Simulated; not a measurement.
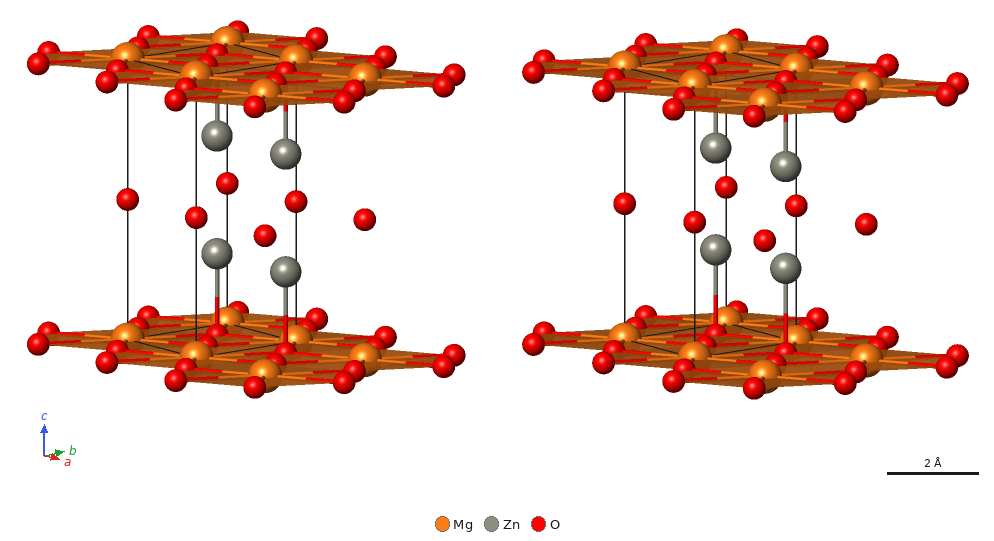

Two geometries of crystalline MgZn$_{2}$O$_{3}$ (a generated structure, set up in P-6m2) (coarse preliminary run), drawn at one scale. One is the start of a relaxation, the other its converged end. A polyhedral model of the cell of the calculation, repeated 2 × 1 × 1 with one cell outlined, seen slightly off an axis.

Theory: DFT PBE, scalar-relativistic, plane waves, PAW. Set-up: plane-wave cutoff 420 eV; k-point mesh 6 × 6 × 4; occupations gaussian; smearing width 0.1 eV; no spin polarisation; cell and atoms relaxed; force threshold 0.04 eV/Å; at most 70 steps.

**Which geometry has the lower energy?**

The right one is the relaxed one. The largest moves relative to the cell, 0.14 Å, are those of Zn atoms. O and Mg stay in place. The volume changes by +0.8 %, with a = b 3.754 → 3.826 Å (+1.9 %), c 6.260 → 6.072 Å (−3.0 %). Near-neighbour distances that change, for instance: Zn–Zn 2.629 → 2.273 Å, O–Zn 1.815 → 1.899 Å, Mg–O 2.167 → 2.209 Å. The space group stays P-6m2 (No. 187). After 4 accepted moves (5 points after the start) the energy has fallen by 86.1 meV per atom. Largest force component: 3 eV/Å at the start, 0.012 eV/Å at the end. The pressure goes from 3.87 to 0.05 GPa. The SCF was repeated once at an unchanged geometry on a basis and grid sized afresh for the cell, which shifted the energy by 0.7 meV per atom at most. The run took 35 s on 1 thread of AMD EPYC 7R43 64-Core Processor (Zen 3) (shared host), peak memory 0.4 GiB.
